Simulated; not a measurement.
Given this structure, coordinates from a relaxation with DFT r2SCAN, scalar-relativistic, plane waves, PAW; the starting structure was generated, so it need not be a known form of this composition, written in its standard cell:

```
CELL_PARAMETERS angstrom
3.94554 0.00000 0.00000
-1.97277 3.41694 0.00000
0.00000 0.00000 8.38534
ATOMIC_POSITIONS crystal
Br 0.00000 0.00000 0.00000
Br 0.00000 0.00000 0.50000
Br 0.33333 0.66667 0.75000
Br 0.66667 0.33333 0.25000
```

> Predict the [101] zone-axis pattern (300 kV, kinematic, B = 0.5 Å²).

The spots form a centred rectangular net whose two shortest vectors correspond to d = 3.42 Å and 3.16 Å, 62.4° apart. They are 0 1 0 and 1 0 -1. The pattern has symmetry 2mm. A glide plane extinguishes reflections such as 1 -2 -1, 1 1 -1; reflections such as 3 -3 -3, 3 0 -3 are allowed by the space group but vanish because the atoms sit on special positions; reflections such as 2 -1 -2 are allowed by the space group alone, but for these atoms absent or too weak to see.

Strongest reflections with d > 1.05 Å, one of each family (|F|² from tabulated Gaussian fits of the electron scattering factors, times a small damping for the curvature of the Ewald sphere):

```tsv
hkl	d (Å)	I (strongest = 100)
1 0 -1	3.164	100
2 0 -2	1.582	85
0 3 0	1.139	62
2 1 -2	1.234	44
0 1 0	3.417	36
1 2 -1	1.276	16
```

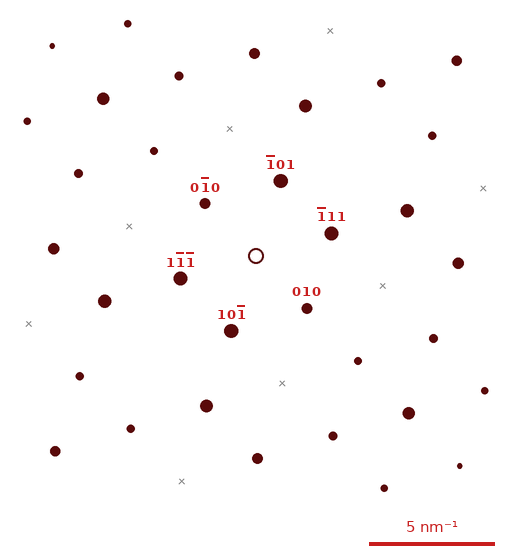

Calculated pattern, seen from the source side with [101] pointing towards the source; crosses mark the places of extinct reflections.

Time and hardware: the r2SCAN cell relaxation behind this (4 atoms in its input) took 75 s (wall time) on one thread (processor not recorded). The program was a development build.
